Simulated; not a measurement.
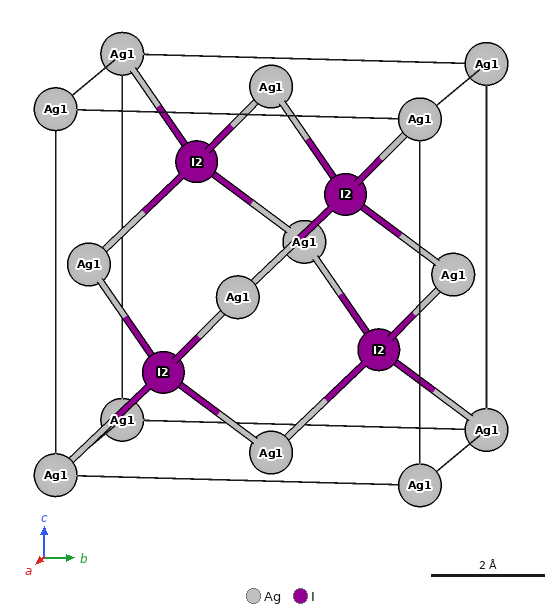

This is crystalline AgI (built on the zincblende type) at its r2SCAN-relaxed geometry. Style: ball-and-stick. Shown: the conventional cell (4 times the calculation's cell), slightly off an axis. Lengths and directions refer to the drawn axes.

These are results of DFT, PBE, plane waves, PAW, not measurements. Settings: plane-wave cutoff 420 eV; k-point mesh 6 × 6 × 6; occupations fermi dirac; smearing width 0.02 eV; no spin polarisation.

Now this is done to it. The cell is strained by +4.9 % along b and −3.0 % across it (volume −1.3 %). The atoms and the free axis were relaxed with r2SCAN under that strain, and this is a single point on that geometry.

Q: What is the effect?

A: Some distances before and after: Ag–I 2.848 → 2.839 Å. The space group (tolerance 0.01 Å) goes from F-43m (No. 216) to I-4m2 (No. 119). Energy change: +5.3 meV per atom. Pressure: 0.6 GPa before, 1.0 GPa after. The principal stresses (compression positive) are 0.6 GPa along b and 1.1 GPa across it. All forces vanish by symmetry.

The changed structure in the same view:

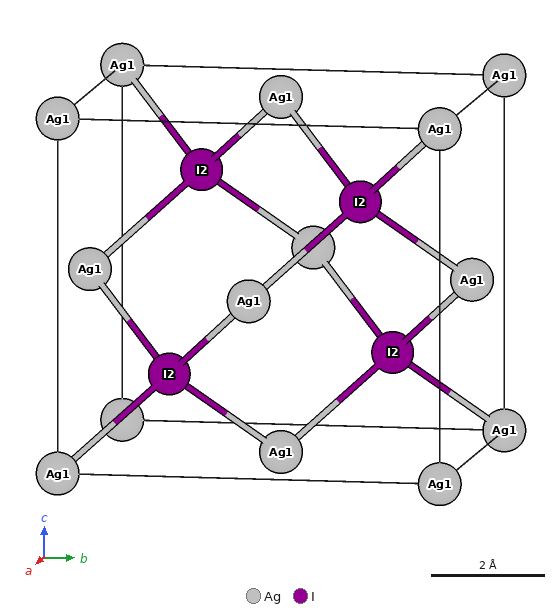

Run times: of two timed runs behind this (PBE single point; inputs of 2 atoms), the shorter took 1 s of wall time and the longer 1.6 s, on 2 threads (processor not recorded). Launch command: `dft run input.yaml --threads 2 --pin off --max-ram 2211MiB --backend cpu --events-out ev --progress --plain --runs-dir out`. The program was a development build.
